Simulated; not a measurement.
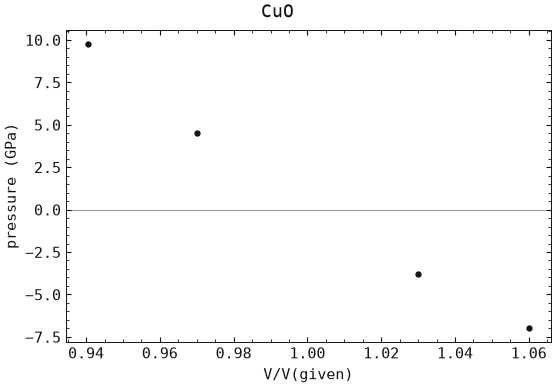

The figure shows the pressure against V/V(given) for CuO, space group F-43m (No. 216) (cell built by us, not taken from a database).

Structure:
```
CELL_PARAMETERS angstrom
0.00000 2.26180 2.26180
2.26180 0.00000 2.26180
2.26180 2.26180 0.00000
ATOMIC_POSITIONS crystal
Cu 0.00000 0.00000 0.00000
O 0.25000 0.25000 0.25000
```

How it was computed, with an electronic-structure code: periodic Kohn-Sham DFT of a crystal at fixed atoms, scaled to the stated factor times the given cell; pressure positive in compression. Level: PBE.

method frozen-core PAW; relativity scalar; k mesh 16×16×16; occupations Fermi–Dirac; smearing width 0.05 eV; wave cutoff 420 eV; PAW set soft_2.

V(given) is 11.57 Å³/atom.

The point at V/V(given) 1.000 is left out of the plot. What does the calculation give there?

| V/V(given) | pressure (GPa) |
| --- | --- |
| 1.000 | 0.0 |

Time and hardware: 5 timed runs behind this (inputs of 2 atoms) took 4.9 to 22 s of wall time each (median 5.8 s), on one thread of AMD EPYC 7R43 (Zen 3). The hosts were shared with other jobs. The program was a development build.
